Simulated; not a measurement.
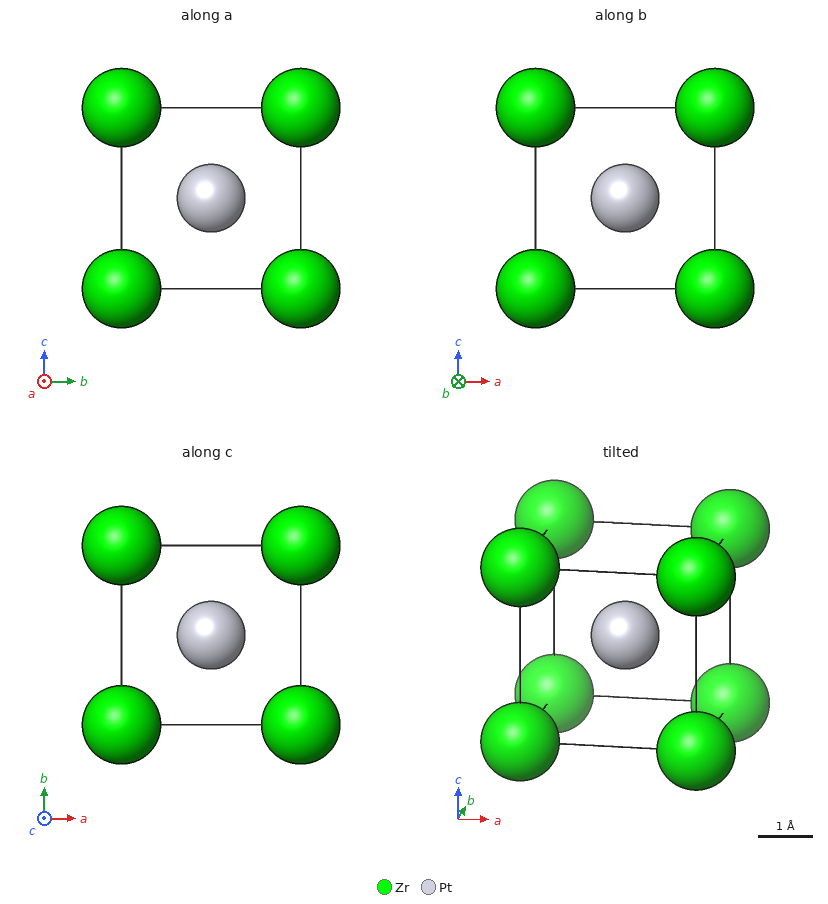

Crystal structure, spheres-only style, seen along the a axis, along the b axis, along the c axis and slightly off an axis. The unit cell is drawn as a box.

Lattice parameters: a = 3.341 Å, b = 3.341 Å, c = 3.375 Å, α = 90.00°, β = 90.00°, γ = 90.00°. Put a along x and b in the xy plane.

**From the views, write a POSCAR file.**

```
Zr Pt
1.0
     3.341    0.000    0.000
     0.000    3.341    0.000
     0.000    0.000    3.375
Zr Pt
1 1
Direct
  0.0000 0.0000 0.0000
  0.5000 0.5000 0.5000
```

The cell started as a structure type known for this compound. The cell was then strained or its atoms displaced on purpose. An electronic-structure calculation with the program was run on it.

Run time: the r2SCAN single point behind this (2 atoms in its input) took 6.3 s of wall time on 2 threads of Arm Neoverse V1, with a peak memory of 0.45 GiB. The host was shared with other jobs. The program was a development build.
